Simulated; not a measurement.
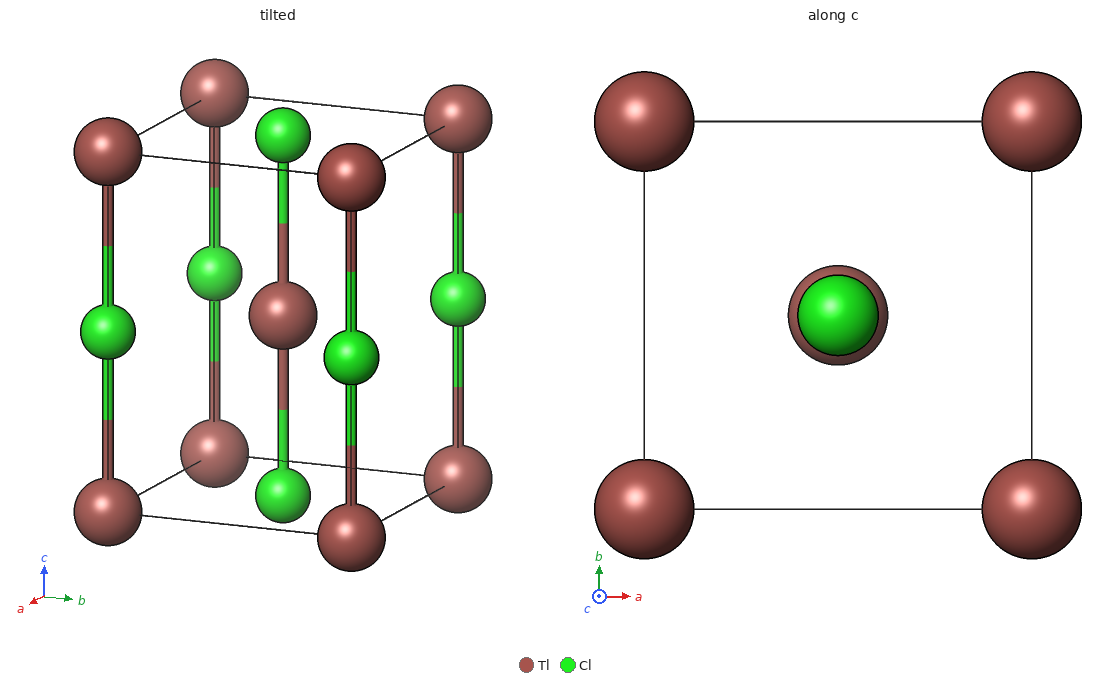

Structure drawing (ball-and-stick), viewed slightly off an axis and along the c axis. The conventional unit cell is outlined; an atom on or near a face, edge or corner is repeated at each equivalent position.

TlCl, space group I4/mmm (No. 139), a = 4.59 Å, b = 4.59 Å, c = 6.41 Å, α = 90.00°, β = 90.00°, γ = 90.00°.

The calculation used G0W0 on PBE, plane waves, PAW, with a cutoff energy of 420 eV, k-points about 0.42 Å⁻¹ apart, no spin polarisation.

**What does the calculation say: metal or gapped?**

A semiconductor with a GW gap of 3.82 eV on the k-mesh; by the Kohn–Sham levels that the GW step starts from, with a gap of 2.46 eV, direct.

It derives from a structure type filled with these elements by a generator (whether the compound takes this form wasn't checked). Earlier steps of the study may have refined or changed the cell and positions. The program was used for an electronic-structure calculation on it.

The run behind this (2 atoms in its input) took 2.6 min (wall time) on 2 threads (processor not recorded). The command was `dft run input.yaml --threads 2 --pin off --max-ram 2211MiB --backend cpu --events-out ev --progress --plain --runs-dir out`. The program was a development build.
